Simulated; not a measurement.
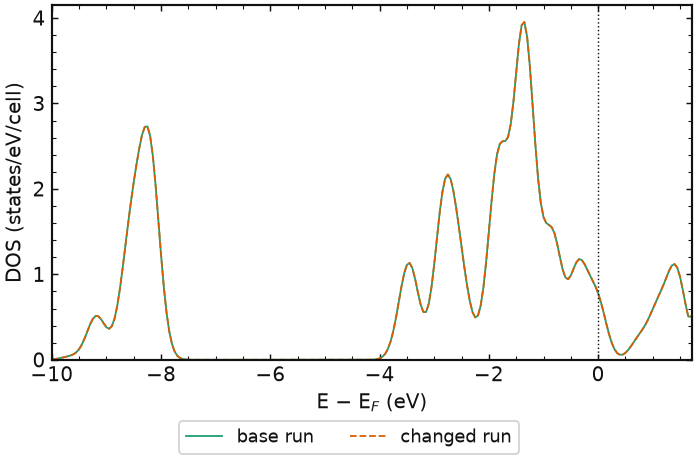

Densities of states of two runs on YSb, space group Fm-3m (No. 225), 2 atoms in the cell, each from its own Fermi level, built from the levels of each run's k mesh with Gaussians 0.4 eV wide, which blur the band edges.

Base run: DFT with PBE, PAW plane waves, no spin polarisation, 5×5×5 k mesh, 420 eV cutoff, cold smearing of 0.023 eV.

The second run changes scf.algorithm from the default to direct_min.

Question: What does the change do to the electronic structure?

Answer: Almost nothing at this scale: the two curves lie nearly on top of each other. Both runs have no gap on their mesh. The free energy is unchanged within 0.1 meV an atom.

On the base run: The structure was built from a prototype or by substitution, so it need not be a known phase.

Timing: of two timed runs behind this (inputs of 2 atoms), the shorter took 1.3 s of wall time and the longer 2.5 s, on one thread (processor not recorded). The program was a development build.
